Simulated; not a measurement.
# Single-point calculation of Ge

Ge (Immm, 2 atoms in the cell), computed with DFT, PBE, plane waves, PAW, no spin polarisation.

The structure was made by a generator, so it may or may not be a known phase.

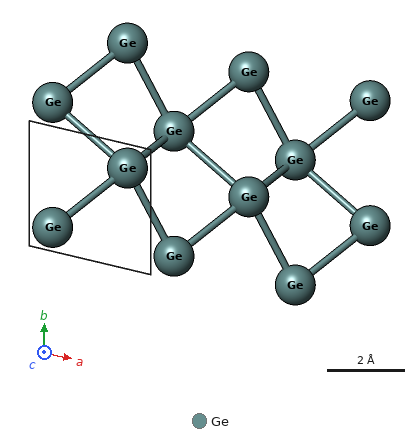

Figure 1. The input geometry (ball-and-stick view of the reduced cell, repeated 3 × 2 × 1, along the c axis). An atom can appear more than once, as a periodic image.

## Key numbers

```csv
quantity,value
outcome,converged
space group (tolerance 0.01 Å),Immm (71)
electrons treated,28
free energy,−8589.5236 eV
Fermi energy,8.950 eV
gap on the k-point mesh,none (metallic)
pressure,0.06 GPa
largest force (length of the vector),0.012 eV/Å
hardware,"1 thread of Intel Xeon @ 2.70GHz, 189 GiB of memory available, shared host"
wall time,12 s
peak memory,0.43 GiB
```

## Remarks

Settings noted for this run: scf.mixing.algorithm set to msr1; scf.mixing.beta set to 0.5; scf.mixing.ndim set to 4; kpoints.mp_grid.grid set to [11, 11, 11] (from [22, 22, 22]). These settings are looser than, or depart from, a standard set-up, so the numbers are not reference values for this system.

## The input
```yaml
crystal:
  lattice:
    - [-1.79880975, 1.804385419, 3.2880201263]
    - [1.79880975, -1.804385419, 3.2880201263]
    - [1.79880975, 1.804385419, -3.2880201263]
  atoms:
    - { symbol: Ge, position: [0.1916448434, 0.1916448434, 0.0] }
    - { symbol: Ge, position: [0.8083551566, 0.8083551566, 0.0] }
basis:
  ecutwfc: 420
kpoints:
  mp_grid: { grid: [11, 11, 11] }
hamiltonian:
  xc: pbe
scf:
  occupations: { method: gaussian, width: 0.1 }
  mixing: { algorithm: msr1, beta: 0.5, ndim: 4 }
output:
  forces: true
  eigenvalues: true
  stress: true
```

Launched with:
```bash
dft run input.yaml --threads 1 --pin off --max-ram 2560MiB --backend cpu --events-out ev --progress --plain --runs-dir out
```

## The program's output
```
Engine: dft, x86_64-unknown-linux-gnu
Pseudopotentials: kind: paw
Pseudopotential: Ge, paw, valence charge 14, recommended cutoff 420 eV (normal), Ge.paw
Functional definition: PBE
  parameter kappa = 0.804
  parameter beta = 0.06672455060314922
  exchange = pbe_x(kappa = kappa, mu = beta*pi^2/3)
  correlation = pbe_c(beta = beta)
Crystal: 2 atoms, lattice volume = 42.688 Å³
Basis set: ecut = 420 eV, 799 PW (Γ), exchange–correlation on 60×60×60 points (8 copies of the dense FFT grid, shifted against one another)
Bands: 18, of which v1, the nominal top of the filled ones, is band 14 counted from 1 (13 counted from 0)
Symmetry: 8 space group operations
Space group: Immm (ITA 71), of the structure as read, at distance tolerance 3.5e-5 Å
k-points: 216 of 1331
Non-local potential: Ge, projectors of the file, l = 0: 2, l = 1: 2, l = 2: 3, l = 3: 1
PAW form: soft (Blöchl's): semilocal exchange-correlation on the pseudo side does not see the compensation charge
PAW one-centre angular grid: Ge, 590 points (default); XC on 64 Gauss nodes
Initial density: superposition of atomic densities (neutral atoms: chi_scale 0, normalization atom), corrected by the library's trained network
Initial wavefunctions: pseudopotential atomic-orbital guess
Functional: x = pbe(κ = 0.804, μ = 0.2195149727645171), c = pbe(β = 0.06672455060314922)
SCF iter   1: F=—  HF=-8589.525621 eV  |F-HF|=—  |Δ(HF+E_count)|=         —  Δρ=2.55e-3  dr2=4.32e-3  ethr=1.77e-3  ⟨swp⟩=5.3  Hψ=17308  notcnv=0
preconditioner: auto → Kerker (q_TF=auto, 2.543 Å⁻¹)  [metal: Δε(μ)=0.023 eV  Ē_g=23.284 eV  σ=0.100 eV  W_gap=0.13  n_scr=14 (ndim 4)  ℏωp=30.1 eV  f_vac=0.000  D(μ)=0.75/eV (n_scr^D=0)]
SCF iter   2: F=—  HF=-8589.524315 eV  |F-HF|=—  |Δ(HF+E_count)|=   1.31e-3  Δρ=1.70e-3  dr2=2.08e-3  ethr=1.54e-5  ⟨swp⟩=1.8  Hψ=7278  notcnv=0
SCF iter   3: F=—  HF=-8589.523933 eV  |F-HF|=—  |Δ(HF+E_count)|=   3.82e-4  Δρ=8.83e-4  dr2=2.22e-4  ethr=7.42e-6  ⟨swp⟩=2.0  Hψ=6853  notcnv=0
SCF iter   4: F=—  HF=-8589.523605 eV  |F-HF|=—  |Δ(HF+E_count)|=   3.27e-4  Δρ=3.43e-4  dr2=3.39e-5  ethr=7.91e-7  ⟨swp⟩=2.0  Hψ=6854  notcnv=0
SCF iter   5: F=—  HF=-8589.523599 eV  |F-HF|=—  |Δ(HF+E_count)|=   6.16e-6  Δρ=1.50e-4  dr2=8.63e-6  ethr=1.21e-7  ⟨swp⟩=2.0  Hψ=6852  notcnv=0
SCF iter   6: F=—  HF=-8589.523594 eV  |F-HF|=—  |Δ(HF+E_count)|=   5.35e-6  Δρ=4.19e-5  dr2=9.96e-7  ethr=3.08e-8  ⟨swp⟩=2.0  Hψ=6849  notcnv=0
SCF iter   7: F=-8589.523594 eV  HF=-8589.523594 eV  |F-HF|=5.96e-9  |Δ(HF+E_count)|=   4.91e-8  Δρ=8.33e-6  dr2=4.58e-8  ethr=3.57e-10  ⟨swp⟩=3.6  Hψ=15837  notcnv=0
the search or the solves at the SCF's close seem to have found levels that the self-consistency loop had missed (the run counts 1). By its estimate they hold under 1e-12 electrons; where the run keeps them, the occupations were computed again with them
SCF 1 converged in 7 iterations: F = -8589.523594 eV  dr2 = 4.58e-8
  greatest PAW one-centre occupation: 0.998 electrons in one spin orbital (limit 2), on the Ge atom at site 1 (counted from 0), in its partial waves of l = 2
SCF converged after 7 iterations
Free energy (F): -8589.523594 eV
Harris-Foulkes:  -8589.523594 eV  (|F-HF|=5.96e-9)
Internal energy: -8589.519678 eV  (E = F + TS)
E sigma→0 (E₀):  -8589.521636 eV
Entropy (-TS):   -0.003916 eV (-1.958 meV/atom)
Fermi energy:    8.949901 eV
--- Per-component energies (eV) ---
  E_band       = -277.400402
  E_kinetic    = 221.026752
  E_local      = -4667.263483  (includes V_loc(G=0)·N_el)
  E_nonlocal   = 833.847903
  E_hartree    = 2041.713535
  E_xc         = -150.676439
  E_vxc        = -128.512702  (∫ρ·V_xc dr)
  E_paw        = -4036.537232  (= ΣΔE_a)
  E_vpaw       = -619.939501  (= ΣTr[D̂ρ^β])
  E_aug_tail   = 0.000789  (compensation charges beyond the density's cutoff)
  E_ewald      = -2831.631502
  E_smearing   = -0.003916  (= −TS)
  E_closure    = 0.000000  (closes the sum)
  Σ components = -8589.523594   (vs F -8589.523594, Δ=0.00e0)
--- Forces (eV/Å), atoms counted from 1 ---
  atom   1  Ge     0.00000000     0.00000000    -0.01190453
  atom   2  Ge     0.00000000     0.00000000     0.01190453
  max |Σ_I F_I| component: 1.73e-18 eV/Å
--- Stress (GPa, compression-positive) ---
       -0.005771       0.000000       0.000000
        0.000000      -0.060575       0.000000
        0.000000       0.000000       0.251261
  P = ⅓ Tr σ = 0.0616 GPa (0.616 kbar)
--- Band table (eV; the first three rows and the last of 216) ---
  k-point 0: bands = ["-15.5872", "-15.5183", "-15.5151", "-15.4346", "-15.4342", "-15.3616", "-15.3614", "-15.3611", "-15.2895", "-15.2855", "-3.4511", "8.3319", "9.1410", "9.2579", "9.3154", "11.8401", "14.2679", "14.3043"]
  k-point 1: bands = ["-15.5824", "-15.5210", "-15.5074", "-15.4359", "-15.4231", "-15.3794", "-15.3651", "-15.3611", "-15.2893", "-15.2814", "-3.2703", "6.9858", "8.7585", "8.8699", "10.6067", "12.4178", "13.7553", "13.8114"]
  k-point 2: bands = ["-15.5669", "-15.5232", "-15.4864", "-15.4396", "-15.4140", "-15.4008", "-15.3753", "-15.3606", "-15.2978", "-15.2755", "-2.7308", "5.5527", "7.7263", "8.1615", "11.7057", "12.3853", "12.7687", "14.3698"]
  k-point 215: bands = ["-15.5751", "-15.5218", "-15.4816", "-15.4302", "-15.4230", "-15.3709", "-15.3575", "-15.3540", "-15.3268", "-15.2957", "-1.3380", "1.7003", "6.6099", "7.7960", "9.2810", "13.7191", "18.1675", "18.1693"]
```
